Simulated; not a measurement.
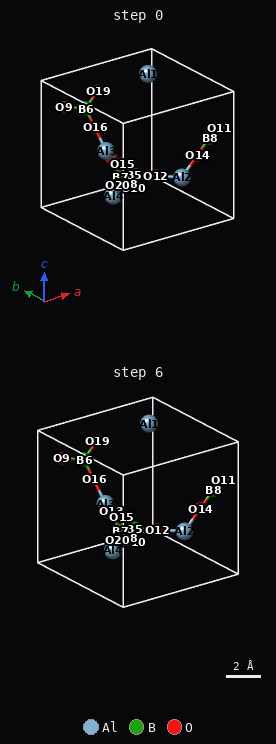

The structure of crystalline AlBO$_{3}$ (a generated structure, set up in P4_132) (coarse preliminary run) before (top) and after (bottom) a relaxation, at one scale.

The picture is a ball-and-stick view of the cell of the calculation, seen from a free direction.

Theory: DFT PBE, scalar-relativistic, plane waves, PAW. Set-up: plane-wave cutoff 420 eV; k-point mesh 2 × 2 × 2; occupations gaussian; smearing width 0.1 eV; no spin polarisation; cell and atoms relaxed; force threshold 0.04 eV/Å; at most 70 steps.

**Describe what moved and what it gained.**

The energy falls by 2.175 eV per cell of the calculation in 4 accepted moves (6 points after the start). The largest force component goes from 1.3 to 0.00028 eV/Å. The pressure goes from 9.85 to 0.06 GPa. The SCF was repeated twice at an unchanged geometry on a basis and grid sized afresh for the cell, which shifted the energy by 0.203 eV per cell of the calculation at most. The largest moves relative to the cell, 0.011 Å, are those of O atoms. Al and B stay in place. The volume changes by +13.1 %, with a = b = c 8.246 → 8.592 Å (+4.2 %). Near-neighbour distances that change, for instance: B–O 1.300 → 1.366 Å, Al–O 1.615 → 1.672 Å. The space group stays P4_132 (No. 213).

The PBE cell relaxation behind this (20 atoms in its input) took 68 s of wall time on one thread of Arm Neoverse V2, with a peak memory of 0.71 GiB. Command: `dft run input.yaml --threads 1 --pin off --max-ram 2560MiB --backend cpu --events-out ev --progress --plain --runs-dir out`. The host was shared with other jobs. The program was a development build.
